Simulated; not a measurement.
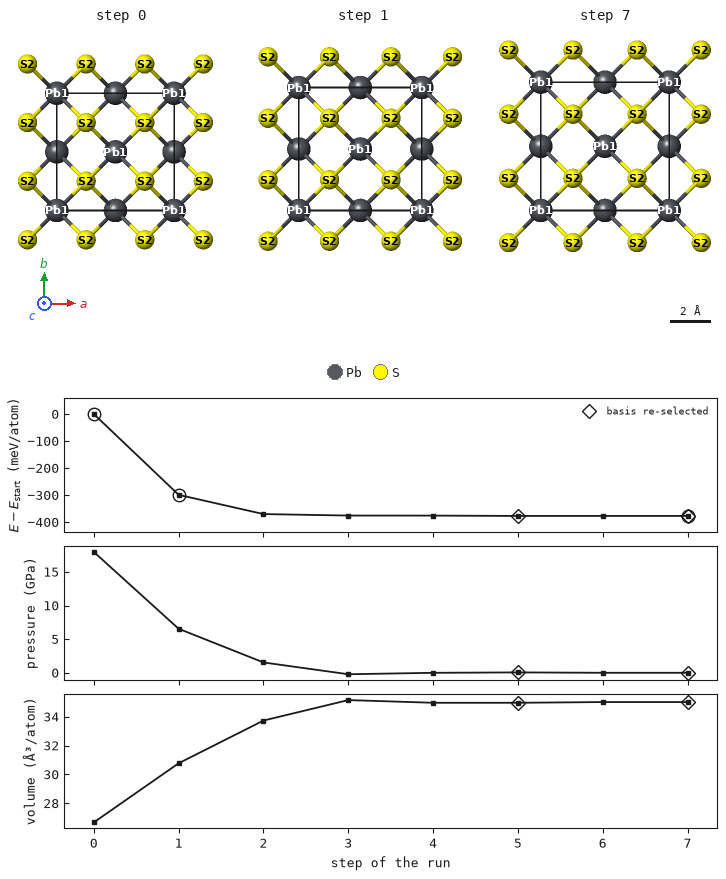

Frames of a relaxation of a crystal of PbS (built on the BP-216 type type), marked on the history of the run. Style: ball-and-stick. Shown: the conventional cell (4 times the calculation's cell), along the c axis. Lengths and directions refer to the drawn axes.

Computed with DFT, PBEsol, plane waves, PAW. Settings: plane-wave cutoff 420 eV; k-point mesh 6 × 6 × 6; occupations fermi dirac; smearing width 0.03 eV; no spin polarisation; cell and atoms relaxed; force threshold 0.01 eV/Å; at most 120 steps.

Q: Describe the path.

A: No atom moves by more than 0.005 Å relative to the cell. The drawn cell changes as follows: a = b = c 5.976 → 6.543 Å (+9.5 %); the volume changes by +31.2 %. Near-neighbour distances that change, for instance: Pb1–S2 2.588 → 2.833 Å. The space group stays F-43m (No. 216). Over 5 accepted moves (7 points after the start) the energy falls by 377 meV per atom. All forces vanish by symmetry, so only the cell relaxes. The pressure goes from 17.96 to 0.00 GPa. The SCF was repeated twice at an unchanged geometry on a basis and grid sized afresh for the cell, which shifted the energy by 1.3 meV per atom at most. The run took 5 s on 2 threads of Arm Neoverse V2, on a shared host, peak memory 0.32 GiB. From step 0 to 1: volume +15.3 %, energy −299 meV per atom. From step 1 to 7: volume +13.8 %, energy −78.1 meV per atom.
